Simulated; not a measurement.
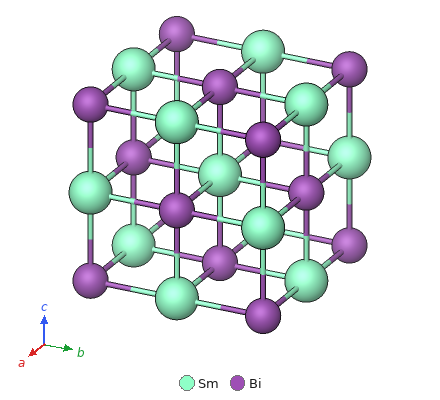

The structure, seen along [211]; the drawing may span several cells.

Given this structure, the input geometry of an electronic-structure calculation (not necessarily at equilibrium), written in its standard cell:

```cif
data_structure
_symmetry_space_group_name_H-M 'Fm-3m'
_symmetry_Int_Tables_number 225
_cell_length_a 6.4411
_cell_length_b 6.4411
_cell_length_c 6.4411
_cell_angle_alpha 90.000
_cell_angle_beta 90.000
_cell_angle_gamma 90.000
_cell_volume 267.23
loop_
_atom_site_label
_atom_site_type_symbol
_atom_site_symmetry_multiplicity
_atom_site_Wyckoff_symbol
_atom_site_fract_x
_atom_site_fract_y
_atom_site_fract_z
_atom_site_occupancy
Sm1 Sm 4 b 0.50000 0.00000 0.00000 1
Bi1 Bi 4 a 0.00000 0.00000 0.00000 1
```

Question: Predict the [211] zone-axis pattern (300 kV, kinematic, B = 1 Å²).

Answer: The spots form a rectangular net whose two shortest vectors correspond to d = 3.72 Å and 2.28 Å, 90.0° apart. They are -1 1 1 (weak) and 0 -2 2. The pattern has symmetry 2mm. The lattice centring (F) removes all reflections that break h + k = 2n, h + l = 2n; reflections such as 3 -3 -3, 1 -5 3, 1 3 -5 are allowed by the space group alone, but for these atoms absent or too weak to see.

Strongest reflections with d > 0.80 Å, one of each family (|F|² from tabulated Gaussian fits of the electron scattering factors, times a small damping for the curvature of the Ewald sphere):

| hkl | d (Å) | I (strongest = 100) |
| --- | --- | --- |
| 0 2 -2 | 2.277 | 100 |
| 2 -2 -2 | 1.859 | 68 |
| 2 0 -4 | 1.440 | 38 |
| 0 4 -4 | 1.139 | 20 |
| 2 2 -6 | 0.971 | 12 |
| 4 -4 -4 | 0.930 | 10 |

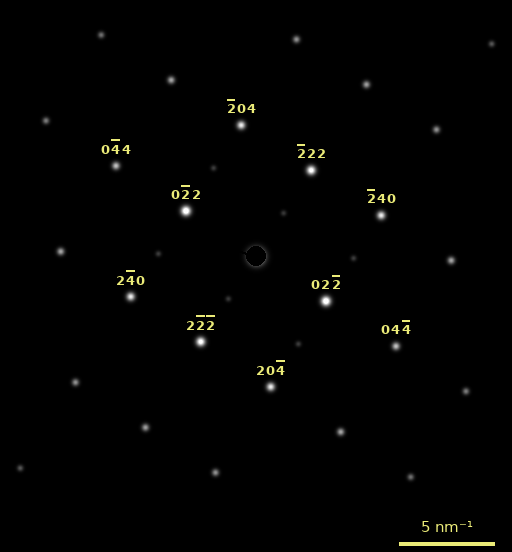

Calculated pattern, seen from the source side with [211] pointing towards the source.

Run time: the run behind this (2 atoms in its input, 3 SCF iterations) took 16 s of wall time on 4 threads (processor not recorded). The command was `dft run input.yaml --threads 4 --pin off --max-ram 4096MiB --backend cpu --events-out ev --progress --plain --runs-dir out`. The program was a development build.
